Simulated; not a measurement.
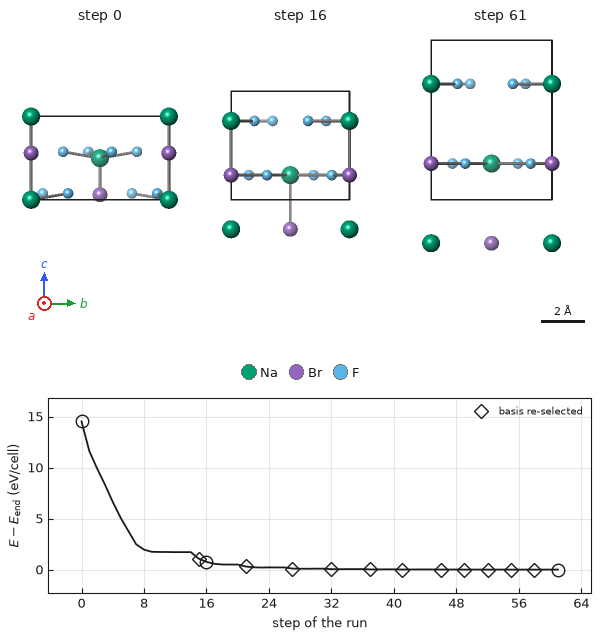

Frames of a relaxation of a crystal of NaBrF4 (built on the WOF4-79 type type), marked on the history of the run. Style: ball-and-stick. Shown: the conventional cell (2 times the calculation's cell), along the a axis. Lengths and directions refer to the drawn axes.

The calculation used DFT, PBEsol, plane waves, PAW. (plane-wave cutoff 420 eV; k-point mesh 6 × 6 × 6; occupations fermi dirac; smearing width 0.03 eV; no spin polarisation; cell and atoms relaxed; force threshold 0.01 eV/Å; at most 120 steps)

**What happens along the run?**

The run was cut off at its time limit before the relaxation converged, so the last structure is only a point on the way. The Br atom moves most relative to the cell: 2.50 Å along −c. By element the largest moves are Br 2.50 Å, Na 2.05 Å, F 1.26 Å. The volume changes by +47.4 %, with a = b 6.511 → 5.715 Å (−12.2 %), c 3.936 → 7.531 Å (+91.3 %). Near-neighbour distances that change, for instance: F–Na 1.855 → 4.219 Å, Br–Na 1.729 → 3.765 Å, Br–Na 2.207 → 3.766 Å, F–Na 3.516 → 2.228 Å. New near contacts form: Br–F (2.64 → 1.90 Å), F–Na (3.52 → 2.23 Å). Near contacts open: Br–Na (1.73 → 3.76 Å), Br–Na (2.21 → 3.77 Å), F–Na (1.86 → 4.22 Å). The space group (tolerance 0.01 Å) goes from I4 (No. 79) to I4/m (No. 87). The energy falls by 14.515 eV per cell of the calculation in 50 accepted moves (61 points after the start). The largest force component goes from 15 to 0.00047 eV/Å. The pressure goes from 27.98 to 0.00 GPa. The SCF was repeated 11 times at an unchanged geometry on a basis and grid sized afresh for the cell, which shifted the energy by 0.636 eV per cell of the calculation at most. The run took 9.2 min on 2 threads of Intel(R) Xeon(R) Processor @ 2.50GHz (Skylake/Cascade Lake), with other jobs on the host, peak memory 0.45 GiB. Energy changes below include the shifts from bases selected anew. From step 0 to 16: the Br atom moves most (1.70 Å), volume −3.9 %, energy −13.756 eV per cell of the calculation. From step 16 to 61: F atoms move most (0.19 Å), volume +53.4 %, energy −0.759 eV per cell of the calculation.

| step | E − E(0), meV/atom | largest force component, eV/Å | pressure, GPa | volume, Å³/atom | note |
| --- | --- | --- | --- | --- | --- |
| 0 | 0.00 | 15.0053 | 27.98 | 13.906 |  |
| 1 | -484.45 | 5.5272 | 16.41 | 14.590 |  |
| 2 | -769.14 | 2.1770 | 7.43 | 14.999 |  |
| 3 | -1032.09 | 1.8555 | 0.51 | 15.007 |  |
| 4 | -1313.98 | 2.1199 | -4.51 | 14.590 |  |
| 5 | -1570.70 | 1.7426 | -4.33 | 13.946 |  |
| 6 | -1789.66 | 2.5709 | 1.92 | 13.442 |  |
| 7 | -2006.48 | 1.7231 | 2.88 | 13.445 |  |
| 8 | -2092.98 | 2.8718 | -0.96 | 13.503 |  |
| 9 | -2128.79 | 0.3686 | -1.22 | 13.292 |  |
| 10 | -2131.43 | 0.1761 | -1.17 | 13.192 |  |
| 13 | -2133.98 | 0.0314 | -0.12 | 12.931 |  |
| 15 | -2239.99 | 0.0101 | 7.63 | 12.928 | same geometry, new basis |
| 18 | -2336.31 | 0.0292 | 0.36 | 14.431 |  |
| 21 | -2368.38 | 0.0052 | 2.91 | 14.549 | same geometry, new basis |
| 23 | -2385.74 | 0.0124 | 0.55 | 15.912 |  |
| 26 | -2383.97 | 0.0012 | -0.02 | 16.276 |  |
| 29 | -2405.19 | 0.0117 | 0.21 | 17.188 |  |
| 31 | -2403.87 | 0.0008 | 0.01 | 17.453 |  |
| 34 | -2411.33 | 0.0134 | 0.00 | 18.318 |  |
| 37 | -2416.20 | 0.0068 | 0.18 | 18.261 | same geometry, new basis |
| 40 | -2414.95 | 0.0012 | -0.01 | 18.862 |  |
| 42 | -2417.74 | 0.0006 | 0.13 | 18.954 |  |
| 45 | -2416.68 | 0.0003 | 0.00 | 19.317 |  |
| 48 | -2417.62 | 0.0045 | 0.03 | 19.690 |  |
| 50 | -2418.44 | 0.0037 | -0.05 | 19.960 |  |
| 53 | -2419.11 | 0.0044 | 0.07 | 20.001 |  |
| 56 | -2419.18 | 0.0002 | -0.01 | 20.289 |  |
| 58 | -2419.65 | 0.0025 | 0.04 | 20.310 | same geometry, new basis |
| 61 | -2419.11 | 0.0005 | 0.00 | 20.499 |  |
